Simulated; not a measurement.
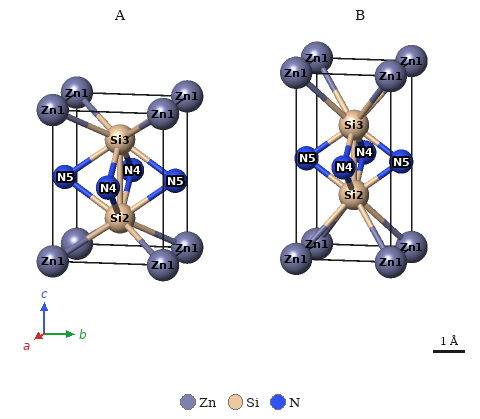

Two geometries of solid ZnSi₂N₂ (a generated structure, set up in P4/mmm) (coarse preliminary run), drawn at one scale. One is the start of a relaxation, the other its converged end. A ball-and-stick model of the cell of the calculation, seen slightly off an axis.

Computed with DFT PBE, scalar-relativistic, plane waves, PAW. Settings: plane-wave cutoff 420 eV; k-point mesh 4 × 4 × 4; occupations gaussian; smearing width 0.1 eV; no spin polarisation; cell and atoms relaxed; force threshold 0.04 eV/Å; at most 70 steps.

Which one is relaxed?

Structure B is the relaxed one. The largest moves relative to the cell, 0.45 Å, are those of Si2 and Si3. Si2 goes along +c. N and Zn stay in place. The volume changes by −9.4 %, with a = b 3.757 → 3.223 Å (−14.2 %), c 5.096 → 6.269 Å (+23.0 %). Among the contacts that change: Si2–Si3 2.446 → 3.916 Å, Si2–N4 2.299 → 1.995 Å, Si2–Si3 (another image) 2.650 → 2.353 Å, Zn1–Si2 2.924 → 3.005 Å. The space group stays P4/mmm (No. 123). Over 13 accepted moves (16 points after the start) the energy falls by 417 meV per atom. The largest force component goes from 2.8 to 0.0022 eV/Å. The pressure goes from −17.35 to 0.05 GPa. The line search rejected the trial step at point 9 of the run, counted from 0. The SCF was repeated twice at an unchanged geometry on a basis and grid sized afresh for the cell, which shifted the energy by 15.3 meV per atom at most. The run took 44 s on 1 thread of Intel(R) Xeon(R) Processor @ 2.70GHz, with other jobs on the host, peak memory 0.38 GiB.

Limits of the set-up: the k-point mesh may be coarse for a cell with partly filled bands.
